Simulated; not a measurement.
Cell and atoms:

```xyz
4
Lattice="3.1035 0.0000 0.0000 0.0000 3.1035 0.0000 0.0000 0.0000 4.2573" Properties=species:S:1:pos:R:3 pbc="T T T"
Nb    0.0000    0.0000    2.1287
N     0.0000    0.0000    0.0000
Nb    1.5517    1.5517    0.0000
N     1.5517    1.5517    2.1287
```

Q: Say what kind of structure these coordinates give.

A: It has the composition NbN. Symmetry: I4/mmm (No. 139), body-centred tetragonal lattice. Cell content 2 Nb, 2 N; Z = 2. The coordination shell of Nb holds six N in an octahedral arrangement at 2.13 to 2.19 Å. Each N atom is coordinated by six Nb in an octahedral arrangement at 2.13 to 2.19 Å. Some metal-metal contacts may not be counted. The bonds build a three-dimensional framework.

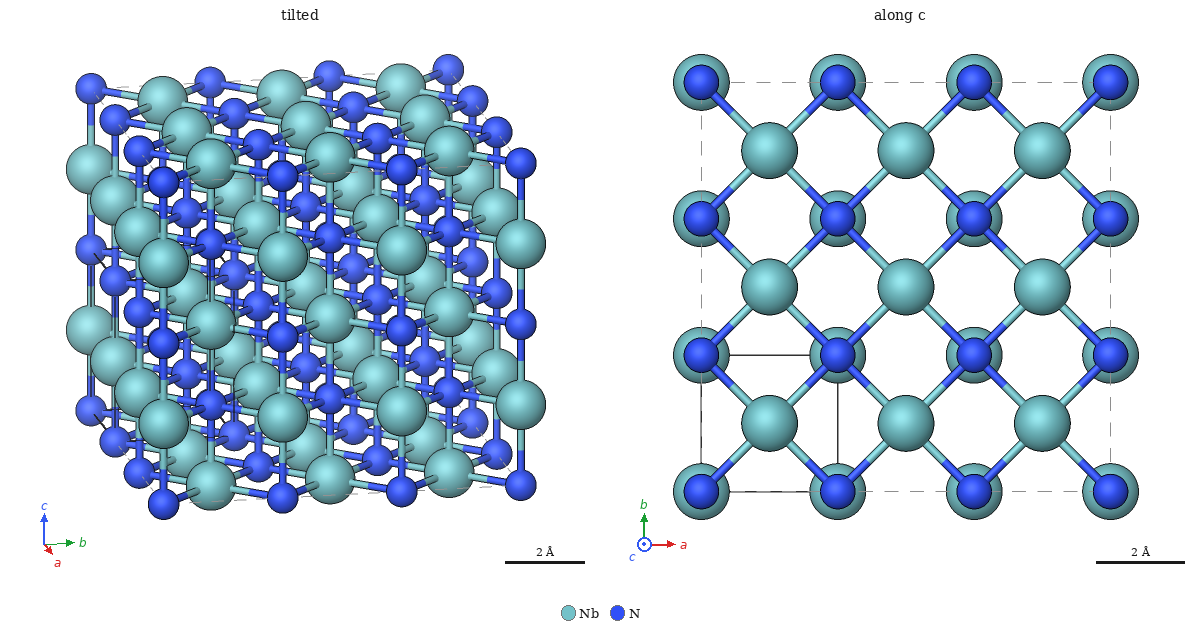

An orthographic ball-and-stick view of the structure, slightly off an axis and along the c axis. One conventional unit cell is drawn solid; the view covers 3×3×2 cells.

The structure was taken from a structure as deposited in the Crystallography Open Database. The cell was then strained or its atoms displaced on purpose. The atoms were relaxed in a fixed cell with the program, DFT, PBE, plane-wave PAW, scalar-relativistic, frozen cores.

At this level of theory the cell isn't at rest (compressed, at 19 GPa), so its distances can differ from those at equilibrium, the more so the softer the solid.

The run behind this (2 atoms in its input) took 70 s (wall time) on one thread of Intel Xeon at 2.5 GHz (Skylake/Cascade Lake), with a peak memory of 0.59 GiB. Command: `dft run input.yaml --threads 1 --pin off --max-ram 3072MiB --backend cpu --events-out ev --progress --plain --runs-dir out`. The host was shared, so the time is rough. The program was a development build.
